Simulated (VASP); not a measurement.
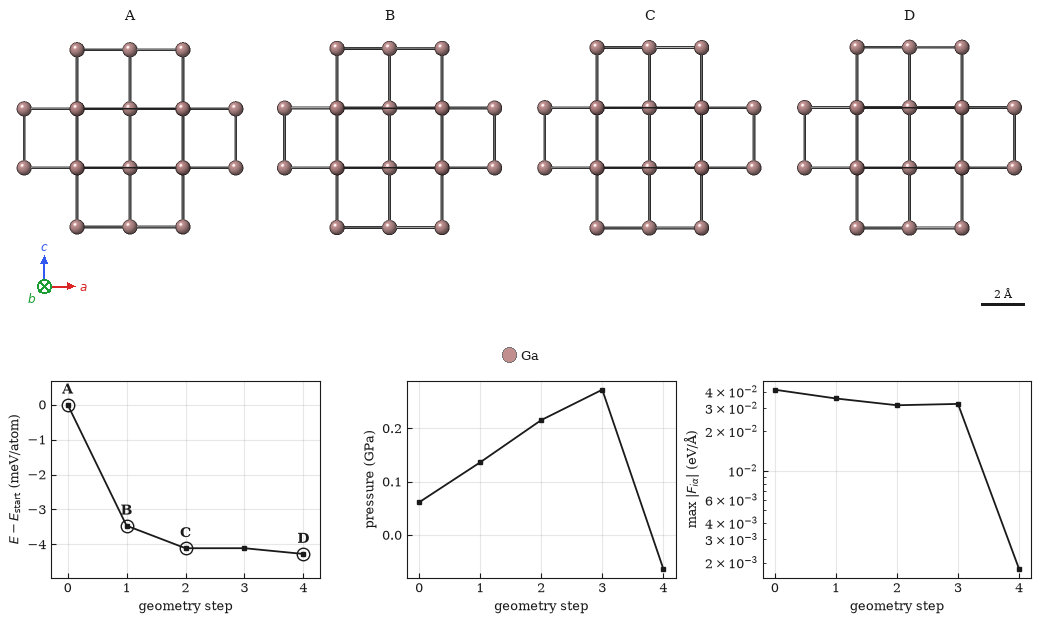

Frames of a relaxation of solid Ga (a generated structure, set up in Cmmm), marked on the history of the run. The picture is a ball-and-stick view of the conventional cell (2 times the calculation's cell), seen along the b axis. Lengths and directions refer to the drawn axes.

The run lets cell and atoms move.

Level of theory: Kohn-Sham DFT of a periodic cell, PBE, VASP PAW PBE potentials, recommended in VASP 6.6.1.

Input
```
PREC     = Accurate       # precision mode
ENCUT    = 600            # plane-wave cutoff, eV
EDIFF    = 1E-6           # SCF threshold, eV
ISMEAR   = 0              # smearing method
SIGMA    = 0.1            # smearing width, eV
LREAL    = False          # projectors in reciprocal space
LASPH    = True           # aspherical terms in the spheres
NELM     = 100            # most SCF steps
ALGO     = Normal         # electronic algorithm
ISIF     = 3              # what is computed and relaxed
LWAVE    = False          # write WAVECAR
LCHARG   = False          # write CHGCAR
GGA      = PE             # functional
IBRION   = 2              # ionic algorithm
NSW      = 90             # ionic steps
EDIFFG   = -0.04          # ionic threshold
```

Run as
```bash
cat potpaw_PBE.64/Ga_d/POTCAR > POTCAR
mpirun -np 1 vasp_std > vasp.out
```

Q: What happens along the run?

A: The energy falls by 4.3 meV per atom in 4 geometry steps. The largest force component goes from 0.041 to 0.0018 eV/Å. The pressure goes from 0.06 to −0.06 GPa. The largest moves relative to the cell, 0.005 Å, are those of Ga atoms. The volume changes by +0.8 %, with a 4.942 → 4.897 Å (−0.9 %), b 6.602 → 6.574 Å (−0.4 %), c 2.757 → 2.816 Å (+2.1 %). Some distances before and after: Ga–Ga 2.757 → 2.816 Å, Ga–Ga 2.645 → 2.624 Å, Ga–Ga 2.556 → 2.537 Å. The space group stays Cmmm (No. 65). From step 0 to 1: volume +0.1 %, energy −3.5 meV per atom. From step 1 to 2: energy −0.6 meV per atom. From step 2 to 4: volume +0.6 %, energy −0.2 meV per atom.

```csv
step,"E − E(0), meV/atom","largest force component, eV/Å","pressure, GPa","volume, Å³/atom"
0,0.00,0.0415,0.06,22.485
1,-3.46,0.0355,0.14,22.511
2,-4.11,0.0316,0.22,22.524
3,-4.11,0.0323,0.27,22.523
4,-4.27,0.0018,-0.06,22.663
```

Limits of the set-up: the k-point mesh may be coarse for a cell with partly filled bands.

Cost: the PBE cell relaxation behind this (2 atoms in its input) took 27 s of wall time on one MPI rank of Intel Xeon 6975P-C (Granite Rapids). The host was shared with other jobs, which can slow a run.
